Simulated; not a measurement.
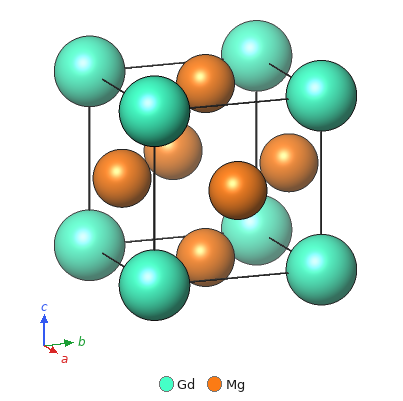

The structure above is drawn in spheres-only style and viewed slightly off an axis. The wireframe shows the conventional unit cell.

GdMg₃, Cu₃Au (L1₂) type, space group Pm-3m (No. 221), a = 4.693 Å, b = 4.693 Å, c = 4.693 Å, α = 90.00°, β = 90.00°, γ = 90.00°. The cell started as a structure type filled with these elements by a generator (whether the compound takes this form wasn't checked). Earlier steps of the study, as a rule a relaxation of our own, may have changed the cell and positions, so they can lie some per cent off the listed ones. An electronic-structure calculation with the program was run on it.

This one geometry was computed with an electronic-structure code (DFT, plane waves, PAW) at four levels of theory: PBE, PBEsol, LDA and r2SCAN.

> Which level gives the highest pressure at this volume, and what does that say about its equilibrium volume?

Highest: PBE (0.0 GPa) and r2SCAN (-0.3 GPa), which points to the largest equilibrium volume. Lowest, with the smallest volume: LDA (-2.6 GPa). Levels within 0.5 GPa of each other can't be told apart.

> How does the band gap change with the level of theory?

All levels give a metal.

> Collect the results in a table.

| level | cutoff (eV) | k-mesh of the run's cell | gap (eV) | pressure (GPa) | absolute moment (μB/atom) |
| --- | --- | --- | --- | --- | --- |
| PBE | 420 | 8×8×4 | metal | 0.0 | 2.15 |
| PBEsol | 420 | 8×8×4 | metal | -1.1 | 2.12 |
| LDA | 420 | 8×8×4 | metal | -2.6 | 2.04 |
| r2SCAN | 500 | 8×8×4 | metal | -0.3 | 2.47 |

Gaps are taken on the k-mesh or band path of each run.

Cost: 4 timed runs behind this (inputs of 8 atoms) took 18 s to 2.2 min of wall time each, on 2 threads of Arm Neoverse V2. For example: PBEsol single point, 18 s; LDA single point, 27 s; r2SCAN single point, 51 s. Launch command: `dft run input.yaml --threads 2 --pin off --max-ram 2662MiB --backend cpu --events-out ev --progress --plain --runs-dir out`. This isn't a like-for-like benchmark. The hosts were shared, so the times are rough. The program was a development build.
